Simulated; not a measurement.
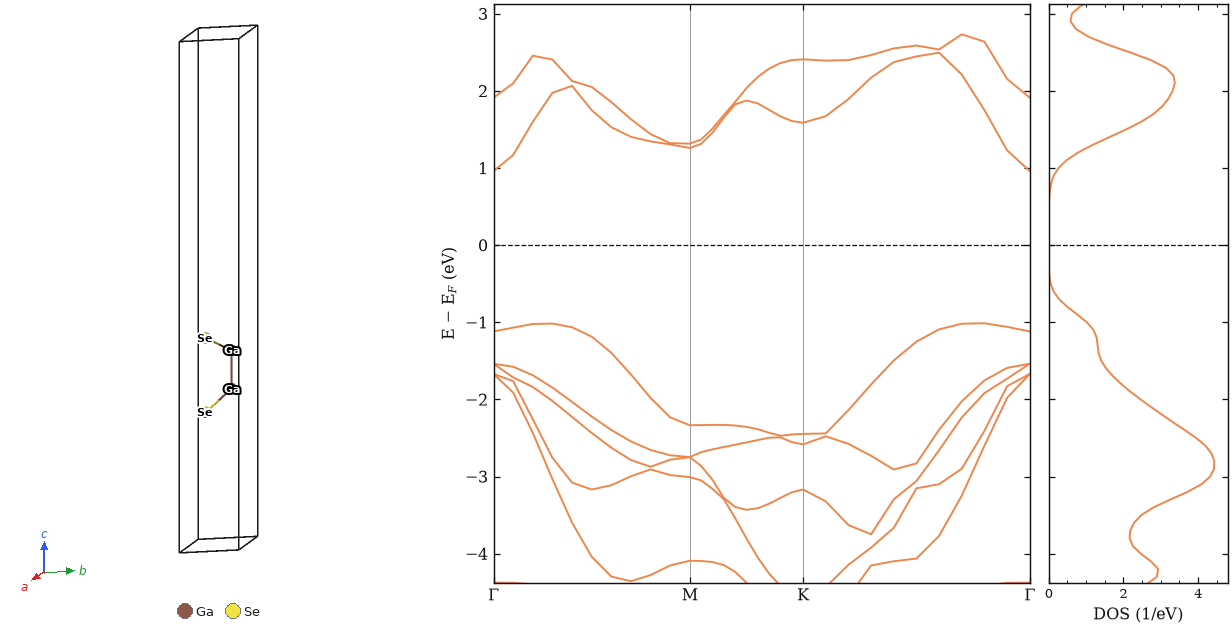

Band structure and density of states of a slab of GaSe, 4 atoms in the cell, relaxed with r2SCAN, beside the structure. Computed with an electronic-structure code: PBE, built-in PAW set, no spin polarisation, no spin-orbit coupling, 12×12×1 k mesh, 420 eV cutoff, Fermi-Dirac smearing of 0.02 eV. Energies are counted from the Fermi level. The DOS curve is built from the levels of the k mesh with Gaussians 0.55 eV wide, which also blur the band edges; ripples of that width can come from the mesh.

A semiconductor. The gap along this path is 1.97 eV and indirect, from the valence-band top between K and Γ to the conduction-band bottom at Γ; the smallest direct gap is 2.08 eV, at Γ. The top valence band spans 1.5 eV and the lowest conduction band 1.5 eV. The direct gaps are 3.59 eV at M, 2.08 eV at Γ and 4.04 eV at K. Within the window shown, the tallest peak of the filled states lies 1.8 eV under the valence-band top, at about 4.4 states per eV and cell.

Spin-orbit coupling is left out, which matters for Se. LDA, GGA and most meta-GGA functionals understate gaps. The sheet was built from a prototype and needn't be a known or stable phase.
